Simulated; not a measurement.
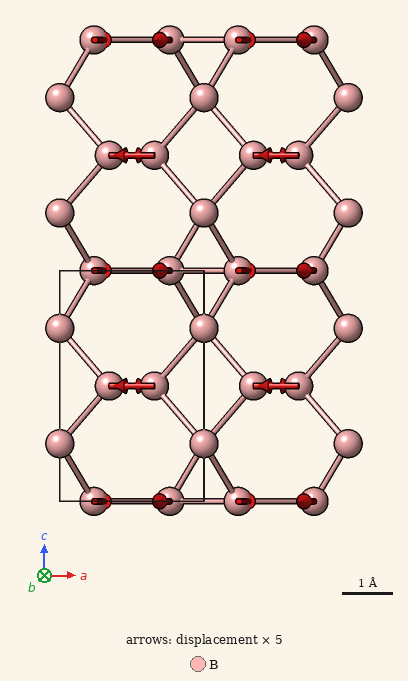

This is a relaxation of solid B (a generated structure, set up in P4_2/m) (coarse preliminary run). The starting structure is drawn; red arrows show the displacements (the part carried along by the change of the cell is left out), magnified 5 times.

Style: ball-and-stick. Shown: the cell of the calculation, repeated 2 × 1 × 2 with one cell outlined, along the b axis.

Theory: DFT PBE, scalar-relativistic, plane waves, PAW. Settings: plane-wave cutoff 420 eV; k-point mesh 6 × 6 × 4; occupations gaussian; smearing width 0.1 eV; no spin polarisation; cell and atoms relaxed; force threshold 0.04 eV/Å; at most 70 steps.

Q: What happened in the run?

A: Over 8 accepted moves (11 points after the start) the energy falls by 509 meV per atom. Largest force component: 3.6 eV/Å at the start, 0.0042 eV/Å at the end. Pressure: 53.77 GPa at the start and 0.03 GPa at the end. The line search rejected the trial step at point 5 of the run, counted from 0. At 2 points the geometry stayed and the basis and grid were re-selected for the new cell (energy shift of 8.6 meV per atom at most each time). The largest moves relative to the cell, 0.18 Å, are those of B atoms. The volume changes by +6.5 %, with a = b 2.886 → 3.252 Å (+12.7 %), c 4.619 → 3.875 Å (−16.1 %). Among the contacts that change: B–B 2.309 → 1.937 Å, B–B 2.626 → 2.293 Å, B–B 1.639 → 1.794 Å, B–B 1.668 → 1.810 Å. Among the angles between lasting bonds that change: B–B–B 87.6° → 64.7°, B–B–B 92.4° → 115.3°, B–B–B 115.7° → 134.4°. The space group stays P4_2/m (No. 84). Cost: 45 s on 1 thread of Intel(R) Xeon(R) Processor @ 2.50GHz (Skylake/Cascade Lake) (shared host), peak memory 0.33 GiB.
